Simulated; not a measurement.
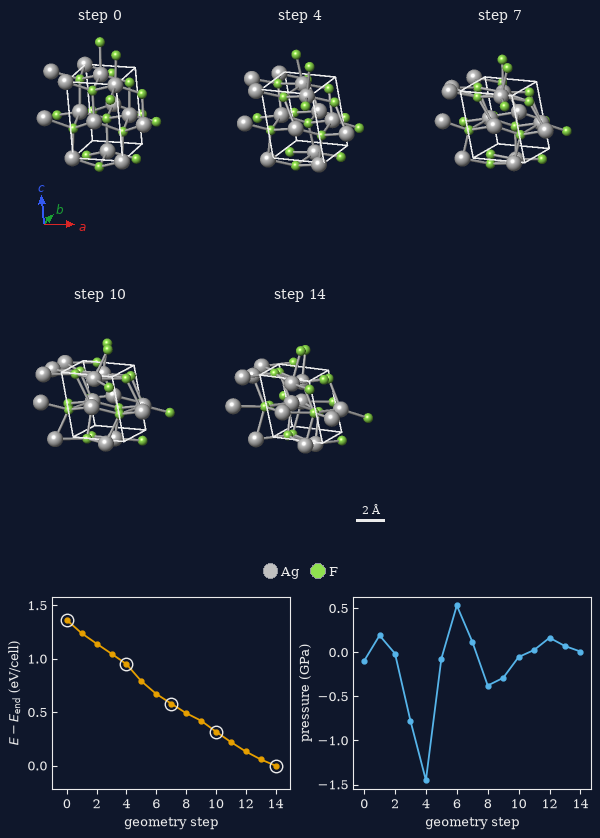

Frames of a relaxation of a crystal of AgF (built on the zincblende type), marked on the history of the run. Style: ball-and-stick. Shown: the cell of the calculation, reduced to other axes, slightly off an axis. Lengths and directions refer to the drawn axes.

Case: shaken.

Computed with an electronic-structure code, DFT, PBEsol, plane waves, PAW.

Input file:
```yaml
crystal:
  lattice:
    - [-0.0154502999, 2.6393793927, 2.6881496921]
    - [5.3418322159, 0.0242489201, 5.3211498642]
    - [5.4162512491, 5.2980282985, -0.0501701131]
  atoms:
    - { symbol: Ag, position: [0.0003402282, 0.0114778152, 0.0077034258] }
    - { symbol: F, position: [0.2928634979, 0.119692102, 0.1248173382] }
    - { symbol: Ag, position: [0.0194258855, -0.0141465871, 0.4977118279] }
    - { symbol: F, position: [0.2321808207, 0.1243216619, 0.6405425075] }
    - { symbol: Ag, position: [0.0081933858, 0.4895915355, -0.0014897787] }
    - { symbol: F, position: [0.2508209047, 0.6255084793, 0.1096184713] }
    - { symbol: Ag, position: [-0.0167562529, 0.4978995463, 0.5082744677] }
    - { symbol: F, position: [0.2765538047, 0.634704564, 0.6057621903] }
kpoints:
  mp_grid: { grid: [6, 6, 6] }
hamiltonian:
  xc: pbesol
scf:
  occupations: { method: fermi_dirac, width: 0.05 }
relax:
  f_tol: 0.01
  cell: {}
  max_steps: 120
output:
  write_density: true
  write_potential: true
  elf: true
  volumetric_format: npy
```

Command:
```bash
dft run input.yaml --threads 2 --pin off --max-ram 2211MiB --backend cpu --events-out ev --progress --plain --runs-dir out
```

> What happens along the run?

The run was cut off at its time limit before it had confirmed the relaxation, so the last structure need not be the relaxed one. The largest moves relative to the cell, 1.24 Å, are those of Ag1 and F2. Ag1 goes roughly along [−3 −1 −1]. By element the largest moves are Ag 1.24 Å, F 1.23 Å. Cell: a 3.767 → 3.748 Å (−0.5 %), b 6.517 → 6.119 Å (−6.1 %), c 6.639 → 5.773 Å (−13.0 %), α 110.2° → 119.7°, β 91.0° → 99.0°, γ 90.2° → 88.3°. Volume −25.8 %. Near-neighbour distances that change, for instance: Ag1–Ag7 5.235 → 2.846 Å, F4–Ag5 4.547 → 2.464 Å, F2–Ag7 4.363 → 2.406 Å, F2–Ag5 4.282 → 2.452 Å. New bonds form: F2–Ag5 (4.28 → 2.45 Å), F2–Ag7 (4.36 → 2.41 Å), F4–Ag5 (4.55 → 2.46 Å). Among the angles between lasting bonds that change: F4–Ag3–F8 111.1° → 171.2°, F2–Ag1–F6 112.1° → 171.8°, F4–Ag7–F8 112.1° → 157.5°. The space group stays P1 (No. 1). After 14 geometry steps the energy has fallen by 1.363 eV per cell of the calculation. Largest force component: 0.63 eV/Å at the start, 0.064 eV/Å at the end. Pressure: −0.10 GPa at the start and 0.01 GPa at the end. From step 0 to 4: F2 moves most (0.55 Å), volume −7.2 %, energy −0.412 eV per cell of the calculation. From step 4 to 7: Ag7 moves most (0.59 Å), volume −8.9 %, energy −0.369 eV per cell of the calculation. From step 7 to 10: Ag1 moves most (0.59 Å), volume −7.1 %, energy −0.262 eV per cell of the calculation. From step 10 to 14: Ag3 moves most (0.64 Å), volume −5.6 %, energy −0.319 eV per cell of the calculation.

```json
{"step": "0", "E − E(0), meV/atom": "0.00", "largest force component, eV/Å": "0.6290", "pressure, GPa": "-0.10", "volume, Å³/atom": "19.117"}
{"step": "1", "E − E(0), meV/atom": "-15.47", "largest force component, eV/Å": "0.3519", "pressure, GPa": "0.19", "volume, Å³/atom": "18.818"}
{"step": "2", "E − E(0), meV/atom": "-27.60", "largest force component, eV/Å": "0.0935", "pressure, GPa": "-0.01", "volume, Å³/atom": "18.537"}
{"step": "3", "E − E(0), meV/atom": "-39.40", "largest force component, eV/Å": "0.1901", "pressure, GPa": "-0.78", "volume, Å³/atom": "18.214"}
{"step": "4", "E − E(0), meV/atom": "-51.49", "largest force component, eV/Å": "0.2392", "pressure, GPa": "-1.45", "volume, Å³/atom": "17.744"}
{"step": "5", "E − E(0), meV/atom": "-71.49", "largest force component, eV/Å": "0.1989", "pressure, GPa": "-0.07", "volume, Å³/atom": "16.755"}
{"step": "6", "E − E(0), meV/atom": "-86.39", "largest force component, eV/Å": "0.1688", "pressure, GPa": "0.53", "volume, Å³/atom": "16.321"}
{"step": "7", "E − E(0), meV/atom": "-97.67", "largest force component, eV/Å": "0.2197", "pressure, GPa": "0.12", "volume, Å³/atom": "16.171"}
{"step": "8", "E − E(0), meV/atom": "-108.84", "largest force component, eV/Å": "0.1794", "pressure, GPa": "-0.38", "volume, Å³/atom": "15.952"}
{"step": "9", "E − E(0), meV/atom": "-117.63", "largest force component, eV/Å": "0.2064", "pressure, GPa": "-0.29", "volume, Å³/atom": "15.572"}
{"step": "10", "E − E(0), meV/atom": "-130.44", "largest force component, eV/Å": "0.2298", "pressure, GPa": "-0.05", "volume, Å³/atom": "15.022"}
{"step": "11", "E − E(0), meV/atom": "-142.59", "largest force component, eV/Å": "0.1974", "pressure, GPa": "0.03", "volume, Å³/atom": "14.628"}
{"step": "12", "E − E(0), meV/atom": "-153.72", "largest force component, eV/Å": "0.2124", "pressure, GPa": "0.16", "volume, Å³/atom": "14.373"}
{"step": "13", "E − E(0), meV/atom": "-162.92", "largest force component, eV/Å": "0.1539", "pressure, GPa": "0.07", "volume, Å³/atom": "14.236"}
{"step": "14", "E − E(0), meV/atom": "-170.33", "largest force component, eV/Å": "0.0642", "pressure, GPa": "0.01", "volume, Å³/atom": "14.179"}
```

Time and hardware: the PBEsol relaxation behind this (8 atoms in its input) was stopped at its time limit after 25 min of wall time on 2 threads of Intel Xeon at 2.5 GHz (Skylake/Cascade Lake), with a peak memory of 1.1 GiB. The host was shared with other jobs. The program was a development build.
